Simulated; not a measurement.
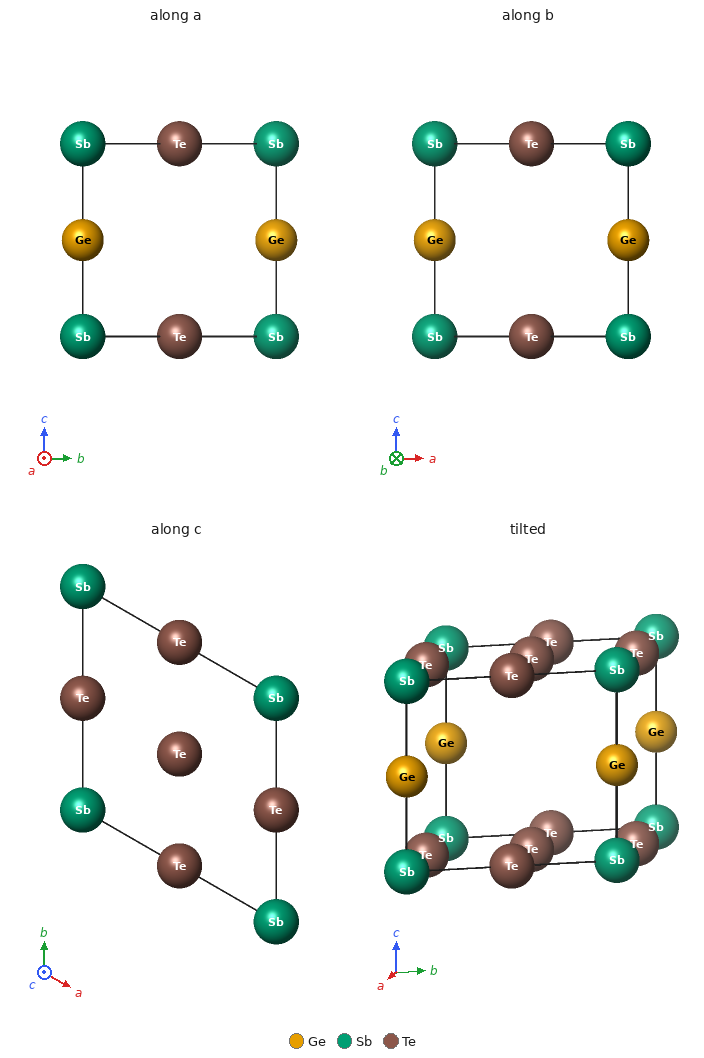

This spheres-only model is shown along the a axis, along the b axis, along the c axis and slightly off an axis. The wireframe shows the conventional unit cell.

Lattice parameters: a = 6.4235 Å, b = 6.4235 Å, c = 5.5403 Å, α = 90.000°, β = 90.000°, γ = 120.000°.

### Write down what is shown as a CIF in P1 with every atom of the cell.

```cif
data_structure
_symmetry_space_group_name_H-M 'P 1'
_symmetry_Int_Tables_number 1
_cell_length_a 6.4235
_cell_length_b 6.4235
_cell_length_c 5.5403
_cell_angle_alpha 90.000
_cell_angle_beta 90.000
_cell_angle_gamma 120.000
_cell_volume 197.97
loop_
_atom_site_label
_atom_site_type_symbol
_atom_site_fract_x
_atom_site_fract_y
_atom_site_fract_z
_atom_site_occupancy
Ge1 Ge 0.0000 0.0000 0.5000 1
Sb1 Sb 0.0000 0.0000 0.0000 1
Te1 Te 0.5000 0.0000 0.0000 1
Te2 Te 0.0000 0.5000 0.0000 1
Te3 Te 0.5000 0.5000 0.0000 1
```

The structure comes from a random cell made by a generator, so it need not be a real form of the compound. Relaxation method: DFT PBE, scalar-relativistic, plane waves, PAW.

The PBE cell relaxation behind this (5 atoms in its input) needed 72 s (wall time) on one thread of Intel Xeon Platinum 8259CL (Skylake/Cascade Lake), with a peak memory of 0.67 GiB. Command: `dft run input.yaml --threads 1 --pin off --max-ram 2560MiB --backend cpu --events-out ev --progress --plain --runs-dir out`. The host was shared, and the program was a development build.
